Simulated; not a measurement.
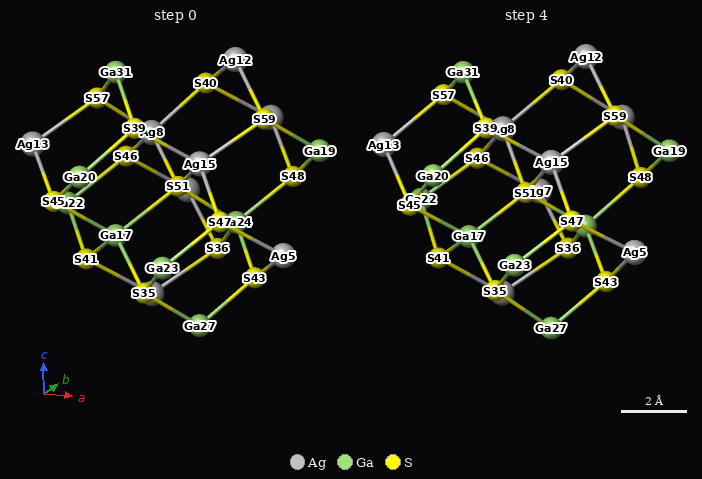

The structure of a defect cell of composition Ag$_{16}$Ga$_{16}$S$_{32}$ before (left) and after (right) a relaxation, at one scale.

A ball-and-stick model of the atoms within 5.0 Å of the atom that moves most (axes of the cell of the calculation (origin shifted)), seen slightly off an axis.

These are results of DFT, PBEsol, PAW, plane waves, not measurements. (plane-wave cutoff 420 eV; k-point mesh 1 × 1 × 1; mesh shifted by (0.25, 0.25, 0.25); no spin polarisation; atoms relaxed in a fixed cell; force threshold 0.03 eV/Å; at most 80 steps)

Describe what moved and what it gained.

The largest move is that of an S atom, 0.23 Å along [−1 −2 −3]. Largest moves by element: S 0.23 Å, Ag 0.17 Å, Ga 0.16 Å. The cell stays as it was. Among the contacts that change: Ga–S 2.525 → 2.271 Å, Ag–S 2.275 → 2.487 Å, Ag–S 2.263 → 2.446 Å, Ga–S 2.305 → 2.479 Å. Bond angles that change, for instance: Ag–S–Ag 114.7° → 104.7°, S–Ag–S 104.8° → 113.2°, S–Ag–S 112.9° → 104.8°. After 4 geometry steps the energy has fallen by 1.505 eV per cell of the calculation. Largest force component: 1.7 eV/Å at the start, 0.023 eV/Å at the end.

Run time: the PBEsol relaxation behind this (64 atoms in its input) took 10 s (wall time) on one NVIDIA GB300 GPU, with 8 threads of Arm Neoverse V2. The command was `dft run in.yaml --threads 8 --pin off --max-ram 118750MiB --runs-dir r --events-out ev --progress --plain --backend cuda --devices 0,`. The host was shared with other jobs. The program was a development build.
